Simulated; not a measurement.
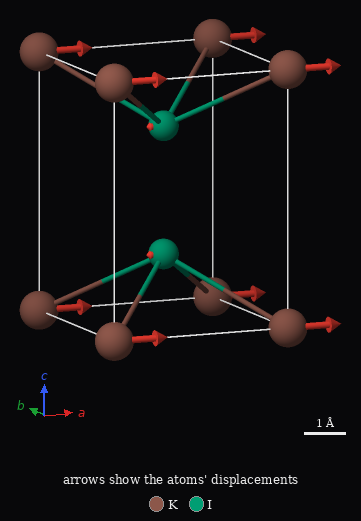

One vibrational mode of solid KI₂ (a generated structure) at the zone centre. The red arrows give the relative displacements of the atoms. The picture is a ball-and-stick view of the cell of the calculation, seen from a free direction.

Theory: DFT PBE, scalar-relativistic, plane waves, PAW. (plane-wave cutoff 420 eV; k-point mesh 10 × 10 × 8; occupations fermi dirac; smearing width 0.15 eV; no spin polarisation)

The frequencies depend somewhat on the k-mesh and the smearing.

Give the symmetry, activity and frequency of this mode.

This is the E_u mode (doubly degenerate; one member of the set is drawn) at 79 cm⁻¹, optical level 3 of 4, counted from below, infrared-active by symmetry. The K sublattice moves against the I sublattice, along a; the kinetic energy is shared as K 87 %, I 13 %. In this calculation the crystal has no gap, so free carriers would screen its infrared response.

Limits of the set-up: an odd number of electrons was run without spin polarisation, which fails if the electron would localise.

The PBE phonon run behind this took 14 min of wall time on one thread of Arm Neoverse V1, with a peak memory of 1.6 GiB. Command: `dft run input.yaml --threads 1 --pin off --max-ram 2560MiB --backend cpu --events-out ev --progress --plain --runs-dir out`. The host was shared with other jobs. The program was a development build.
